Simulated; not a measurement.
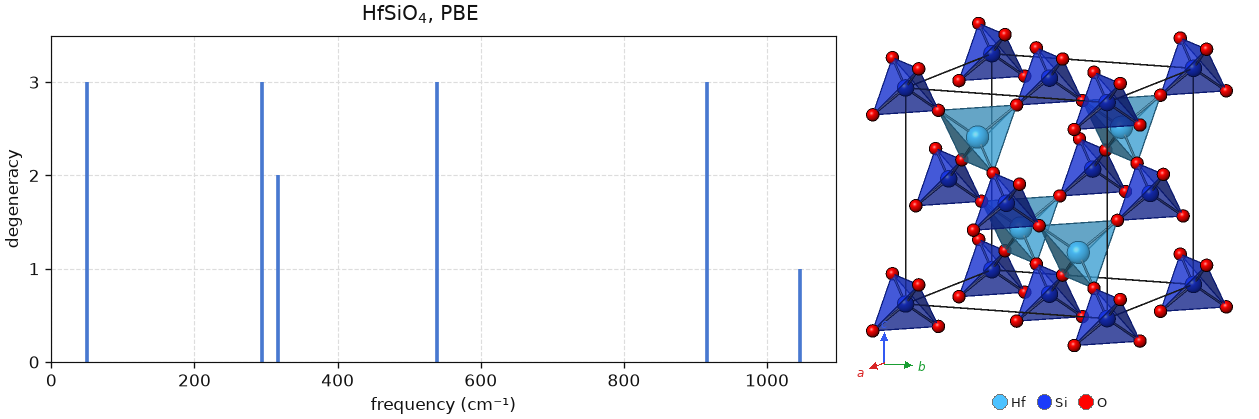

The picture above shows the zone-centre optical phonon frequencies (the three acoustic modes are left out) for HfSiO₄, space group F-43m (No. 216) (cell built by us, not taken from a database). The conventional cell is drawn beside the plot.

The given structure:
```
Hf Si O
1.0
    -2.91879    2.91879    4.12849
     2.91879   -2.91879    4.12849
     2.91879    2.91879   -4.12849
Hf Si O
1 1 4
Direct
  0.25000 0.75000 0.50000
  0.00000 0.00000 0.00000
  0.65747 0.88580 0.77162
  0.11420 0.88582 0.77167
  0.11418 0.88585 0.22838
  0.11415 0.34253 0.22833
```

How it was computed, with an electronic-structure code: harmonic phonon frequencies at the zone centre with atoms at rest in the given cell, without the long-range term of polar modes, the three translations left out, imaginary frequencies are negative; plane waves with PAW datasets, Γ-centred k mesh. Level: PBE, no spin polarisation.

wave cutoff 420 eV; k mesh 6×6×6; occupations fixed; pressure 0 GPa; phonon method linear response.

### What do the frequencies say about stability?

No frequency is imaginary, so the structure is stable to these displacements (zone-boundary modes weren't tested here).

### What is the highest frequency?

The highest mode lies at 1046.0 cm⁻¹ (without the field of polar modes).

The computed values:

```
frequency (cm⁻¹)
            49.8
            49.9
            49.9
           295.0
           295.0
           295.1
           316.1
           316.2
           538.9
           538.9
           539.0
           915.6
           915.6
           915.6
          1046.0
```

The PBE phonon run behind this took 26 min of wall time on one thread of Intel Xeon at 2.5 GHz (Skylake/Cascade Lake), with a peak memory of 2 GiB. The command was `dft run input.yaml --threads 1 --pin off --max-ram 2560MiB --backend cpu --events-out ev --progress --plain --runs-dir out`. The host was shared with other jobs. The program was a development build.
